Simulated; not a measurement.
System: Mo.

Computed with an electronic-structure code: structures of one element relaxed from several starts, energies per atom over the lowest found; plane waves with PAW datasets, scalar-relativistic, 0 K, zero pressure, differences under 4 meV/atom not resolved, mostly without spin and no moment found where it was tried; k meshes differ from cell to cell, which blurs steps of a few meV. Level: r2SCAN.

```
    setting   value
wave cutoff  500 eV
```

The lowest cell of each common structure type is shown, the nine lowest types at most, among those that were run; symmetric cells are held by their symmetry and may be saddle points.

Predict the energies of relaxed structures above the lowest found. The cases: hcp; beta-tin; omega; bcc; 9R (Sm type); simple hexagonal; A15; dhcp; fcc.

The lowest is bcc; among the types shown, next comes A15, from 109.4 meV/atom up. In rising order: bcc (0.0); A15 (109.4); omega (446.5); dhcp (481.8) and fcc (483.4), within 4 of each other; 9R (Sm type) (486.7); hcp (497.2); beta-tin (887.5); simple hexagonal (930.0), in meV/atom. The volume per atom, in Å³, is 15.97 for hcp, 16.66 for beta-tin, 15.93 for omega, 15.64 for bcc, 15.94 for 9R (Sm type), 16.57 for simple hexagonal, 15.88 for A15, 15.93 for dhcp and 15.85 for fcc.

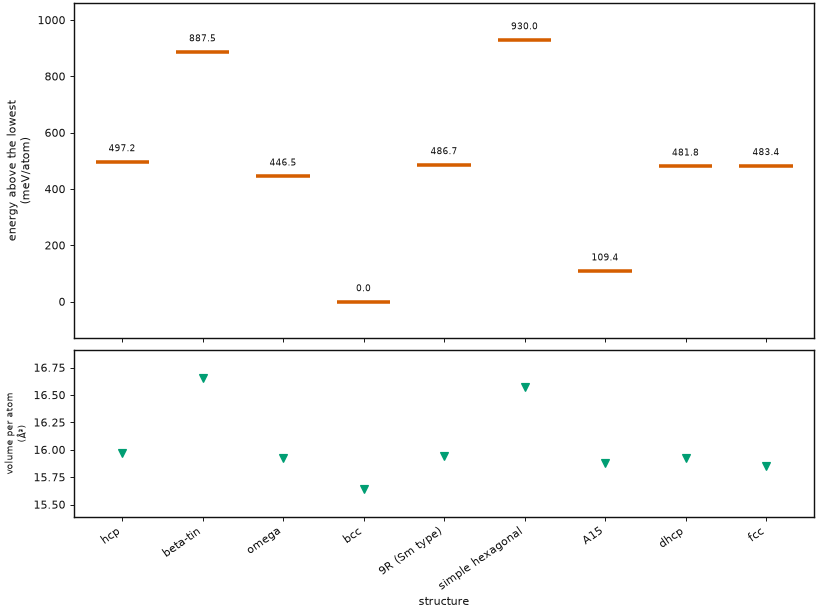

Note: the lowest cell of this level need not be the phase observed; 4 cells of other types, from 349 meV/atom up, lie in this range and aren't shown.

Time and hardware: 18 timed runs behind this (r2SCAN cell relaxation) needed 22 s to 6.1 min of wall time each (median 91 s), on 1 to 4 threads (processor not recorded). The program was a development build.
